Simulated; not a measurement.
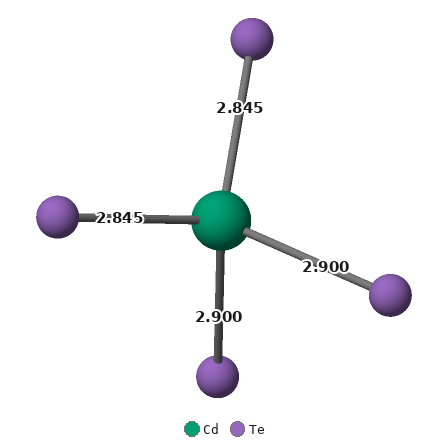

The surroundings of site Cd1 (at 0.676, 0.676, 0.000) in CdTe in space group P4_2/mnm, with bond lengths in Å.

Source of the atomic positions: the end point of a relaxation with DFT PBE, scalar-relativistic, plane waves, PAW; the starting structure was generated, so it need not be a known form of this composition.

```xyz
8
Lattice="8.0747 0.0000 0.0000 0.0000 8.0747 0.0000 0.0000 0.0000 4.6932" Properties=species:S:1:pos:R:3 pbc="T T T"
Cd    5.4564    5.4564    0.0000
Cd    1.4190    6.6557    2.3466
Cd    6.6557    1.4190    2.3466
Cd    2.6183    2.6183    0.0000
Te    6.5940    6.5940    2.3466
Te    1.4807    1.4807    2.3466
Te    5.5181    2.5567    0.0000
Te    2.5567    5.5181    0.0000
```

Bond valence s = exp((R0 − d)/b), R0 fitted to published crystal structures with b = 0.37 Å; R0 in Å: Cd2+–Te 2.556.

Calculate the bond-valence sum of Cd1 from the bonds drawn.

Answer. 2 × 0.458 + 2 × 0.395 = 1.71 v.u., against a formal valence of 2: underbonded (bonds long for this ion) by 0.29.

And over the whole structure?

Answer.
```tsv
site	x, y, z	formal valence	bond-valence sum	difference
Cd1	0.676, 0.676, 0.000	+2	1.70	-0.30
Te1	0.817, 0.817, 0.500	−2	1.70	-0.30
```

These sums include all anions within 5 Å. The global instability index (root mean square of the differences over all atoms) is 0.30 v.u.: above 0.2, which by the usual rule of thumb marks a strained structure, or a parameter that doesn't suit the bond. Cells relaxed with PBE tend to have slightly long bonds, which would lower such sums; a cell held at other lengths needn't follow.

Run time: the PBE cell relaxation behind this (8 atoms in its input) took 7.4 min of wall time on one thread of Intel Xeon at 2.5 GHz (Skylake/Cascade Lake), with a peak memory of 0.81 GiB. The command was `dft run input.yaml --threads 1 --pin off --max-ram 2560MiB --backend cpu --events-out ev --progress --plain --runs-dir out`. The host was shared with other jobs. The program was a development build.
